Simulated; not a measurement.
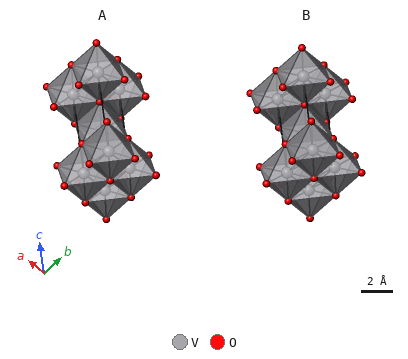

Two geometries of solid VO (a generated structure, set up in Fm-3m), drawn at one scale. One is the start of a relaxation, the other its converged end. Style: polyhedral. Shown: the reduced cell, from a free direction. Lengths and directions refer to the drawn axes.

The calculation used an electronic-structure code, DFT, PAW plane waves, r2SCAN. (plane-wave cutoff 500 eV; k-point mesh 7 × 7 × 7; occupations fermi dirac; smearing width 0.1 eV; collinear spin; cell and atoms relaxed; at most 40 steps)

### Which one is relaxed?

Structure B is the relaxed one. The start is a swapped structure (rocksalt). The atoms keep their places relative to the cell (all moves are under 0.005 Å). The volume changes by −1.8 %, with a = b 3.040 → 3.156 Å (+3.8 %), c 5.266 → 4.880 Å (−7.3 %), α 73.2° → 71.1°, β 73.2° → 71.1°. Near-neighbour distances that change, for instance: V–V 3.040 → 2.906 Å, V–V 3.040 → 3.156 Å, O–V 2.150 → 2.145 Å. Bond angles that change, for instance: O–V–O 90.0° → 94.7°, O–V–O 90.0° → 85.3°, V–O–V 90.0° → 85.3°. The space group (tolerance 0.01 Å) goes from Fm-3m (No. 225) to R-3m (No. 166). The energy falls by 54.7 meV per atom in 4 accepted moves (5 points after the start). Pressure: 1.84 GPa at the start and 0.00 GPa at the end. At 1 point the geometry stayed and the basis and grid were re-selected for the new cell (energy shift of less than 0.05 meV per atom at most each time). Cost: 76 s on 2 threads of Arm Neoverse V1, with other jobs on the host, peak memory 0.72 GiB.
